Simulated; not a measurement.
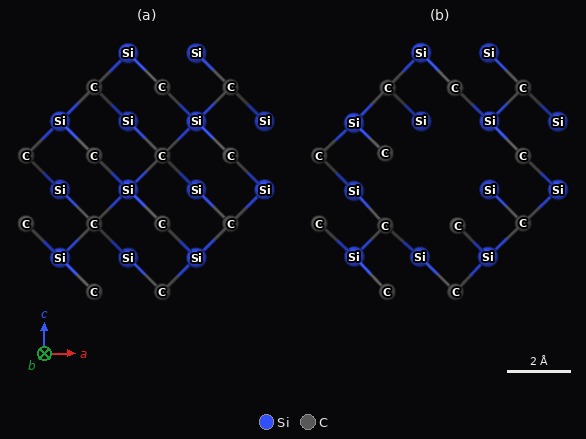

Left: perfect SiC. Right: the same region with a pair of point defects, after relaxing the atoms in a supercell of 64 sites. The picture is a ball-and-stick view of the atoms within 4.6 Å of one point, in a slice 3.4 Å thick across the line of sight, seen along the b axis.

The calculation used DFT, PBEsol, PAW, plane waves. (plane-wave cutoff 420 eV; k-point mesh 1 × 1 × 1; mesh shifted by (0.25, 0.25, 0.25); collinear spin) Fermi-Dirac smearing of 0.01 eV. A uniform background neutralises the charged cell. The axes drawn are those of the host's conventional cell.

> Which defect is it?

A silicon atom is taken out (a vacancy) and a carbon atom is taken out (a vacancy), the two sites 1.9 Å apart.

The charge state of the cell is −2.

> How does the lattice respond?

Around the empty Si site the host had 4 C at 1.89 Å; after relaxation the nearest atoms are 3 C at 1.99 to 2.00 Å. Around the empty C site the host had 4 Si at 1.89 Å; after relaxation the nearest atoms are 3 Si at 1.89 Å. Of the host's atoms, a carbon atom moves furthest from its site, by 0.11 Å. The cell ends without a net magnetic moment.

Limits of the set-up: the cell is charged, on a uniform background, and energies carry no finite-size correction.

The PBEsol relaxation behind this (62 atoms in its input) took 58 s of wall time on 7 threads (processor not recorded). The program was a development build.
